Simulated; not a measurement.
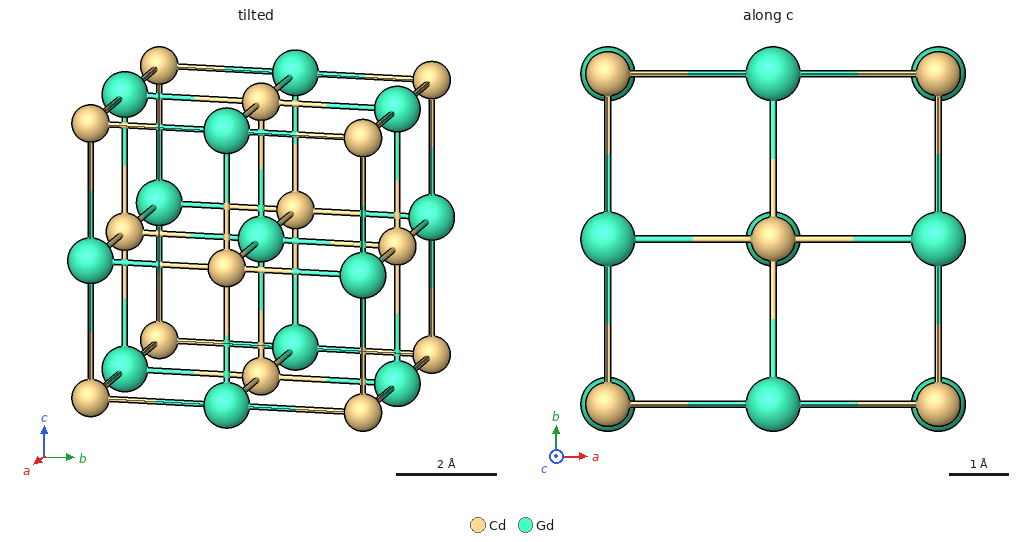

The image is a ball-and-stick drawing of a crystal, viewed slightly off an axis and along the c axis. Lines trace the edges of the conventional unit cell. Cell: a = 5.65 Å, b = 5.65 Å, c = 5.65 Å, α = 90.00°, β = 90.00°, γ = 90.00°.

About the cell: it is a generated cell, made by putting these elements into a known structure type (the compound may or may not exist in this form), and it is unrelaxed. It went into a calculation with the program.

> Characterise what is shown.

The stoichiometry is GdCd. The lattice is face-centred cubic and the space group Fm-3m (No. 225). The arrangement is known as rock salt (NaCl type). Cell content 4 Gd, 4 Cd; Z = 4. Each Cd atom is coordinated by six Gd in an octahedral arrangement at about 2.8 Å. Around each Gd lie six Cd in an octahedral arrangement at about 2.8 Å. The bonds build a three-dimensional framework.

Setup: unnamed code, DFT, PAW plane waves, PBE; a cutoff energy of 420 eV, k-points about 0.32 Å⁻¹ apart, Gaussian smearing of 0.12 eV, collinear spins.

> Which atoms carry magnetic moments in this run, and how do they order?

The state reached is ferromagnetic. Sizes: Gd 7.2 μB; net moment 16.3 μB in the run's cell of 4 atoms.

> Classify it as metallic or gapped, with the value.

A metal: bands cross the Fermi level.

> Predict the Bader charges.

Gd +1.07 e; Cd -1.07 e.

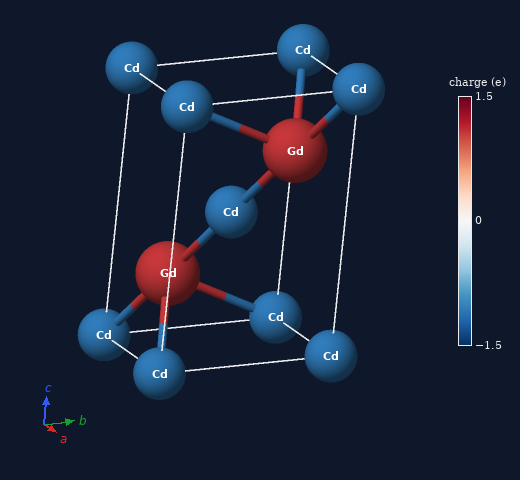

The atoms coloured by those charges. The run's cell of 4 atoms is drawn in a reduced setting, so axes and origin can differ from the first picture.

> Do the forces and the stress vanish for this geometry?

No. All forces vanish to within 0.01 eV/Å. The pressure is 26.6 GPa, so the cell would expand.

Timing: the run behind this (4 atoms in its input) needed 2 min of wall time on one thread (processor not recorded). The program was a development build.
